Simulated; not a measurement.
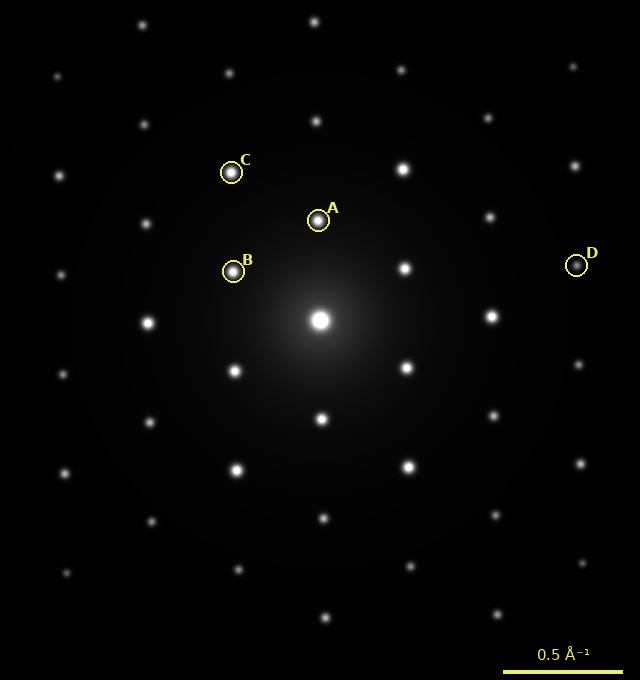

Simulated selected-area electron diffraction pattern (100 kV, kinematic approximation, thin crystal, B = 0.5 Å² for all atoms). The zone axis points towards the electron source and the pattern is seen from the source side.

Mo, space group P6_3/mmc (No. 194), a = 2.757 Å, c = 4.904 Å (hexagonal axes). Structure: coordinates from a relaxation at fixed volume with DFT PBE, spin-orbit coupling, plane waves, PAW; the starting structure was generated, so it need not be a known form of this composition.

Spot A is indexed -1 0 0 and spot B 0 -1 0.

What are the indices of the remaining marked spots?

C = A + B = -1 -1 0 (d = 1.378 Å). D = 2A − 3B = -2 3 0 (d = 0.902 Å).

Which zone axis is this?

The cross product of A and B is parallel to [001]; every spot obeys hu + kv + lw = 0.

Cost: the PBE fixed-volume relaxation with spin-orbit coupling behind this (2 atoms in its input) took 49 s on 4 threads (processor not recorded). The program was a development build.
